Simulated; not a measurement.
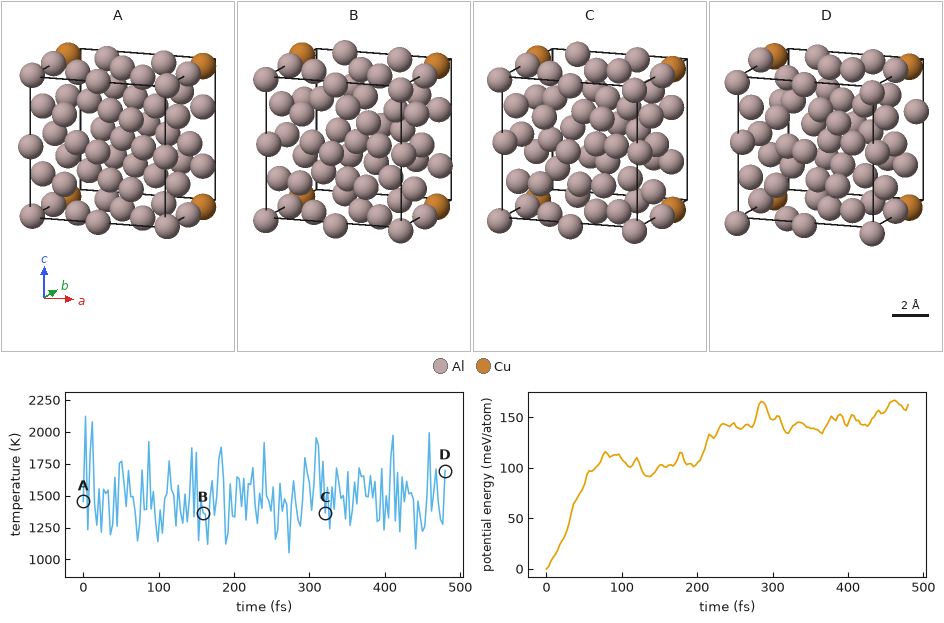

Molecular dynamics of Al with an interstitial Cu (33 atoms in the cell), 480 fs long. Frames (A at 0 fs, B at 159 fs, C at 321 fs, D at 480 fs) and the history of the run. Style: spheres-only. Shown: the simulation cell, slightly off an axis.

Level of theory: DFT PBE, scalar-relativistic, plane waves, PAW. Run with plane-wave cutoff 420 eV; k-point mesh 2 × 2 × 2; Fermi-Dirac smearing 0.15 eV; Langevin thermostat (NVT); set temperature 1500 K; time step 3 fs; friction 0.5 per fs.

### What do the frames and curves show?

The mean temperature in the second half is 1500 K (standard deviation 201 K). The potential energy in the second half lies on average 148 meV per atom above the first frame. In the second half of the run the atoms are, in the root-mean-square, this far from where they began (common drift taken out): Al 0.30 Å, Cu 0.27 Å. That is small against the typical shortest distance between atoms in the first frame, about 2.7 Å: the atoms vibrate about their sites and the arrangement holds. The friction is so strong that the slow modes are overdamped, and the motion no longer resembles free dynamics.

Limits of the set-up: the k-point mesh may be coarse for a cell with partly filled bands; the periodic images lie only 8.1 Å apart, so the values are limited by the cell's size.

Cost: 28 min on 2 threads of Arm Neoverse V1, with other jobs on the host, peak memory 1.3 GiB.

PAW datasets: the set soft_1.
